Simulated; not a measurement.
Sr (Im-3m, No. 229): a calculation's starting geometry; the starting structure was generated, so it need not be a known form of this composition.

```
CELL_PARAMETERS angstrom
4.80758 0.00000 0.00000
0.00000 4.80758 0.00000
0.00000 0.00000 4.80758
ATOMIC_POSITIONS crystal
Sr 0.00000 0.00000 0.00000
Sr 0.50000 0.50000 0.50000
```

### What will a map of the projected electrostatic potential along [210] show? Computed as the sum of neutral-atom potentials (tabulated electron scattering factors, B = 0.8 Å²) projected along the beam and smoothed by 0.25 Å; brighter is more positive. The display is stretched by a gamma of 0.7; percentages refer to the linear signal.

The columns repeat on a centred rectangular net of 2.15 × 4.81 Å (plane group c2mm). All columns are alike (Sr). The shortest distance between visible columns is 2.15 Å in projection. Along the beam the structure repeats every 10.75 Å (by the cell; the image doesn't show it).

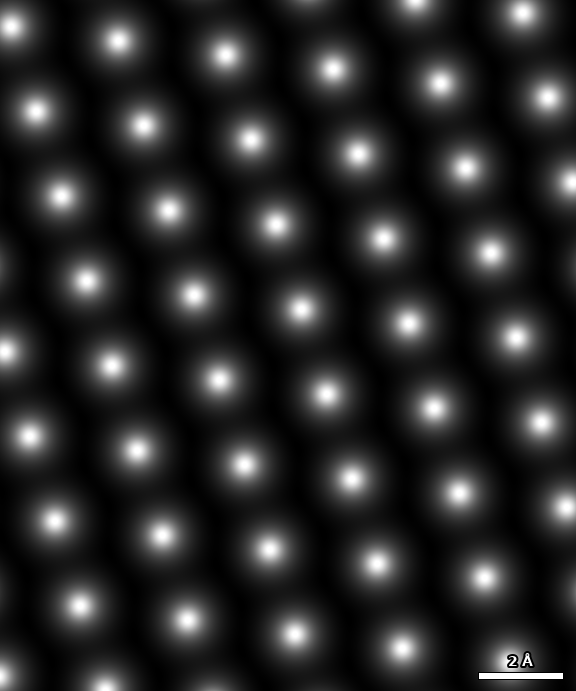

The simulated image.

### What mean inner potential do neutral atoms give for this crystal?

About 11 V (the sum of the forward scattering factors over the cell volume; bonding usually lowers the true value).

Run time: the run behind this took 0.89 s of wall time on 2 threads (processor not recorded). The program was a development build.
